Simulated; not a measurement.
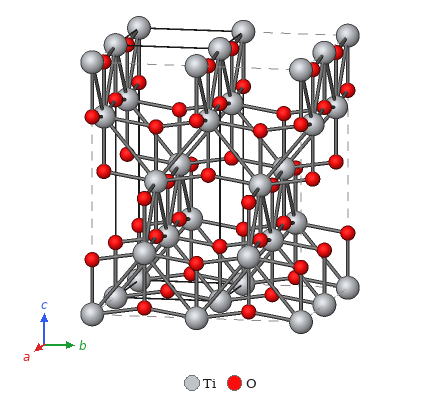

TiO2 (I4_1/amd, No. 141): the geometry relaxed (final pressure about 20 GPa) with the program, DFT, PAW plane waves, r2scan; the starting structure was generated, so it need not be a known form of this composition.

```cif
data_structure
_symmetry_space_group_name_H-M 'I4_1/amd:1'
_symmetry_Int_Tables_number 141
_cell_length_a 3.7334
_cell_length_b 3.7334
_cell_length_c 8.9219
_cell_angle_alpha 90.000
_cell_angle_beta 90.000
_cell_angle_gamma 90.000
_cell_volume 124.36
loop_
_atom_site_label
_atom_site_type_symbol
_atom_site_symmetry_multiplicity
_atom_site_Wyckoff_symbol
_atom_site_fract_x
_atom_site_fract_y
_atom_site_fract_z
_atom_site_occupancy
Ti1 Ti 4 a 0.00000 0.00000 0.00000 1
O1 O 8 e 0.00000 0.00000 0.21692 1
```

Q: What will a dark-field STEM-like image along [211] show? Simulated incoherent Z contrast: every atom adds Z^1.7 spread by a probe of 0.50 Å full width; channelling and multiple scattering are left out. The probe carries 15 % of its weight in a tail 2.5 times as wide. Shot noise was added.

A: The columns repeat on an oblique net of 1.48 × 3.50 Å with an angle of 100° (plane group p2). The brightest columns hold 1 Ti + 1 O per repeat. The O columns make no clear peak of their own: they are too faint or too near a brighter column. The shortest distance between visible columns is 0.87 Å in projection (between Ti + O columns). Along the beam the structure repeats every 12.22 Å (by the cell; the image doesn't show it).

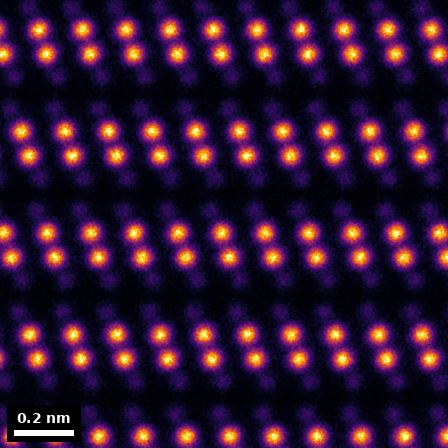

The simulated image.

The run behind this (6 atoms in its input) took 13 min of wall time on 2 threads of Intel Xeon Platinum 8259CL (Skylake/Cascade Lake). Launch command: `dft run input.yaml --threads 2 --pin off --max-ram 4096MiB --backend cpu --events-out ev --progress --plain --runs-dir out`. The host was shared, so the time is rough. The program was a development build.
